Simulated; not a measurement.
```xyz
4
Lattice="4.5735 0.0000 0.0000 0.0000 4.5735 0.0000 0.0000 0.0000 6.4400" Properties=species:S:1:pos:R:3 pbc="T T T"
Se    0.0000    0.0000    0.0000
Hg    0.0000    2.2868    4.9258
Te    2.2868    2.2868    3.2200
Hg    2.2868    0.0000    1.5142
```

Space group P-4m2; started from the ordered alloy on zincblende lattice prototype, which need not be the ambient phase.

All numbers below come from DFT, PBE, plane waves, PAW.

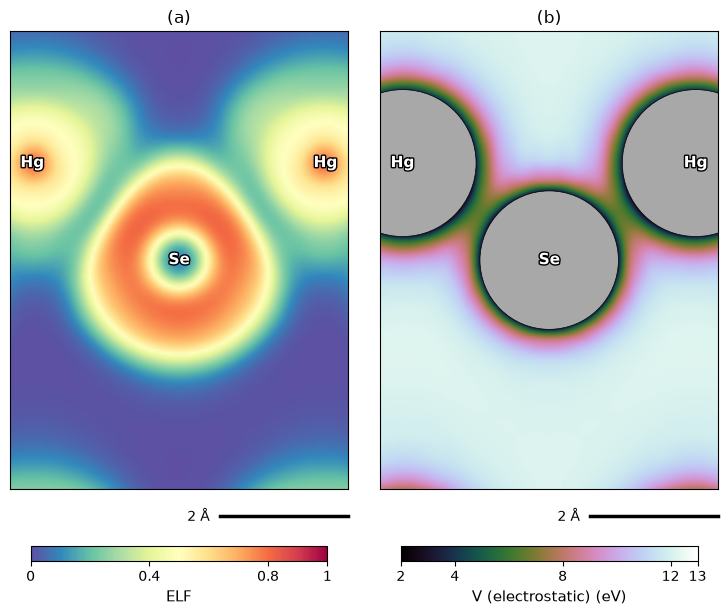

Hg$_{2}$TeSe. (a) ELF; (b) electrostatic potential energy of an electron on the (010) plane of the conventional cell. Grey discs cover the atomic cores in the potential map.

Core electrons are frozen (PAW), and the valence fields are smoothed inside the atomic spheres.

Q: What does the map show?

A: The section cuts through Se and Hg sites.
Hg–Se (2.74 Å): the ELF is about 0.35 at the midpoint and 0.20 at its lowest between the atoms.
The features right at Hg lie inside the PAW spheres, where the map follows smoothed inner orbitals and isn't to be read closely.
Outside the cores the potential energy rises away from the atoms and is highest about 2.8 Å from the nearest atoms; its zero is arbitrary.

Time and hardware: the PBE relaxation behind this (4 atoms in its input) took 60 s of wall time on 2 threads (processor not recorded). The command was `dft run input.yaml --threads 2 --pin off --max-ram 2211MiB --backend cpu --events-out ev --progress --plain --runs-dir out`. The program was a development build.
